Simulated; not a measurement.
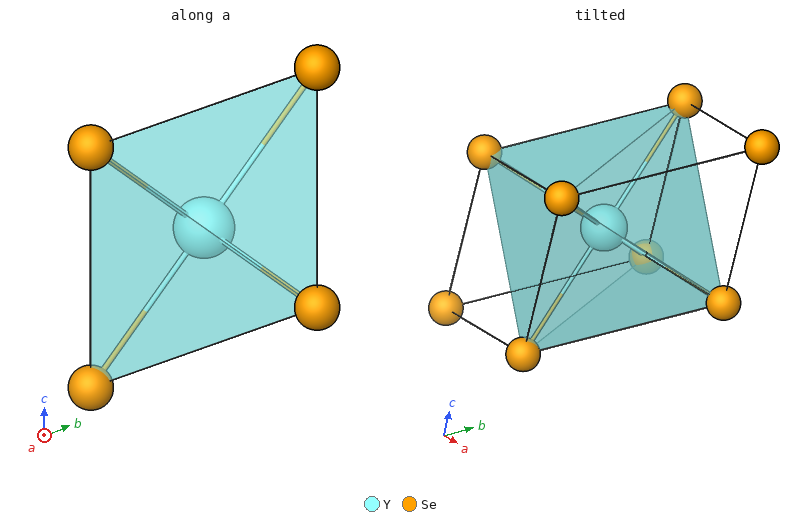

Polyhedral representation of a periodic structure, projected along the a axis and slightly off an axis. Atoms at the boundary of the simulation cell (the box) are drawn once for each face, edge or corner they touch.

The input:
```yaml
crystal:
  lattice:
    - [0.0, 2.8849177718, 2.8849177718]
    - [2.8849177718, 0.0, 2.8849177718]
    - [2.8849177718, 2.8849177718, 0.0]
  atoms:
    - { symbol: "Y", position: [0.5, 0.5, 0.5] }
    - { symbol: Se, position: [0.0, 0.0, 0.0] }
basis:
  ecutwfc: 420
  ecutrho_ratio: 4
kpoints:
  mp_grid: { grid: [10, 10, 10] }
hamiltonian:
  xc: pbe
scf:
  occupations: { method: gaussian, width: 0.05 }
output:
  forces: true
  stress: true
  eigenvalues: true
```
Run as:
```sh
dft run input.yaml --threads 8 --pin off --max-ram 15360MiB --backend cpu --events-out ev --progress --plain --runs-dir out
```

Electronic-structure method: DFT PBE, scalar-relativistic, plane waves, PAW. Parameters: a 420 eV plane-wave basis, a 10×10×10 sampling of the Brillouin zone, Gaussian smearing of 0.05 eV, no spin polarisation.

Does the calculation give a band gap?

Answer. No gap: in this calculation bands cross the Fermi level.

What is the pressure at this volume?

Answer. The computed pressure is 0.0 GPa, close to zero.

Origin of the cell: a structure type known for this compound. The cell was then set to another volume. A calculation with the program used it as input.

Timing: the PBE single point behind this (2 atoms in its input) took 1.5 s of wall time on 8 threads of Intel Xeon at 2.5 GHz (Skylake/Cascade Lake), with a peak memory of 0.42 GiB. The host was shared, and the program was a development build.
